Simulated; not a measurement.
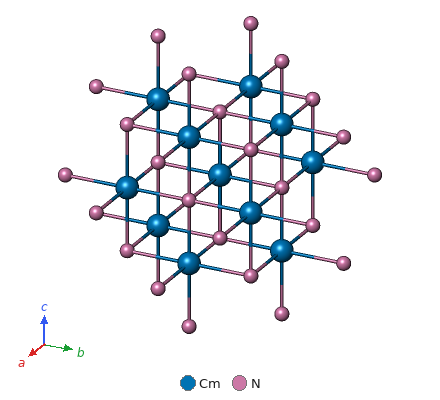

The structure, seen along [211]; the drawing may span several cells.

Given this structure, the input geometry of an electronic-structure calculation (not necessarily at equilibrium); the starting structure was generated, so it need not be a known form of this composition, written in its standard cell:

Space group Fm-3m (No. 225). a = 5.036 Å, b = 5.036 Å, c = 5.036 Å, α = 90.00°, β = 90.00°, γ = 90.00°
```csv
atom,site,symmetry,x,y,z
Cm,4b,m-3m,0.5000,0.0000,0.0000
N,4a,m-3m,0.0000,0.0000,0.0000
```

**Predict the [211] zone-axis pattern (200 kV, kinematic, B = 0.5 Å²).**

The spots form a rectangular net whose two shortest vectors correspond to d = 2.91 Å and 1.78 Å, 90.0° apart. They are -1 1 1 and 0 -2 2. The pattern has symmetry 2mm. The lattice centring (F) removes all reflections that break h + k = 2n, h + l = 2n.

Strongest reflections with d > 0.80 Å, one of each family (|F|² from tabulated Gaussian fits of the electron scattering factors, times a small damping for the curvature of the Ewald sphere):

```json
{"hkl": "1 -1 -1", "d (Å)": "2.908", "I (strongest = 100)": "100"}
{"hkl": "0 2 -2", "d (Å)": "1.781", "I (strongest = 100)": "84"}
{"hkl": "2 -2 -2", "d (Å)": "1.454", "I (strongest = 100)": "54"}
{"hkl": "1 1 -3", "d (Å)": "1.518", "I (strongest = 100)": "32"}
{"hkl": "2 0 -4", "d (Å)": "1.126", "I (strongest = 100)": "28"}
{"hkl": "0 4 -4", "d (Å)": "0.890", "I (strongest = 100)": "13"}
```

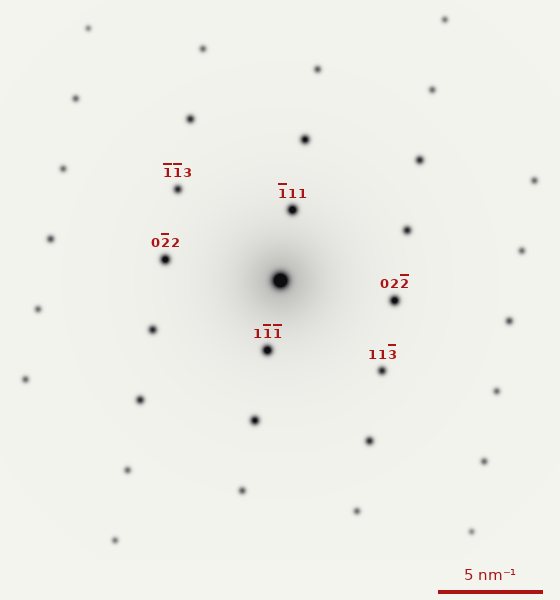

Calculated pattern, seen from the source side with [211] pointing towards the source.

The calculation behind this (2 atoms in its input, 2 SCF iterations) took 39 s of wall time on 2 threads (processor not recorded). The program was a development build.
